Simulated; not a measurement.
System: BaF₂.

Method: relaxed lattice of one prototype by several density functionals, zero stress, symmetry kept, spin-unpolarised plane waves.

```csv
setting,value
prototype,fluorite
atoms in cell,3
periodic directions,3
```

Predict the volume per atom by functional. The cases: r2SCAN; PBEsol; LDA; PBE; HSE06.

The least value, 18.406 Å³, is that of LDA, and the largest, 20.296 Å³, that of PBE.

```json
{"functional": "r2SCAN", "volume per atom (Å³)": "19.806", "lattice constant a (Å)": "6.194"}
{"functional": "PBEsol", "volume per atom (Å³)": "19.270", "lattice constant a (Å)": "6.138"}
{"functional": "LDA", "volume per atom (Å³)": "18.406", "lattice constant a (Å)": "6.045"}
{"functional": "PBE", "volume per atom (Å³)": "20.296", "lattice constant a (Å)": "6.245"}
{"functional": "HSE06", "volume per atom (Å³)": "19.925", "lattice constant a (Å)": "6.207"}
```

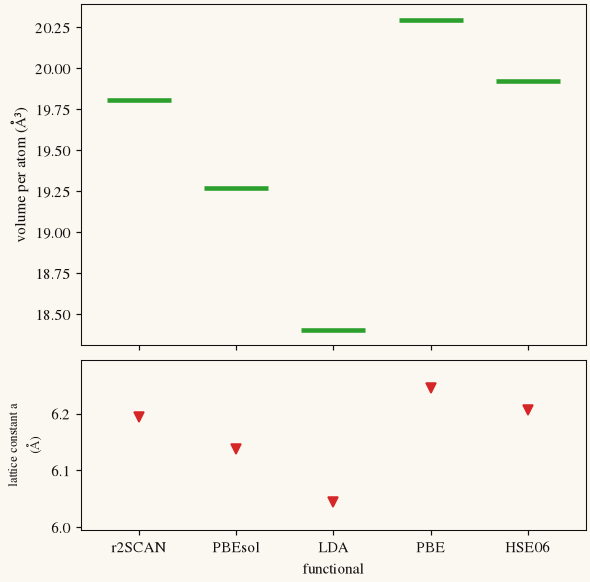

Run times: 5 timed runs behind this (inputs of 3 atoms) needed 2.7 to 62 s of wall time each (median 8.6 s), on 4 threads of Intel Xeon at 2.5 GHz (Skylake/Cascade Lake). The hosts were shared, and the program was a development build.
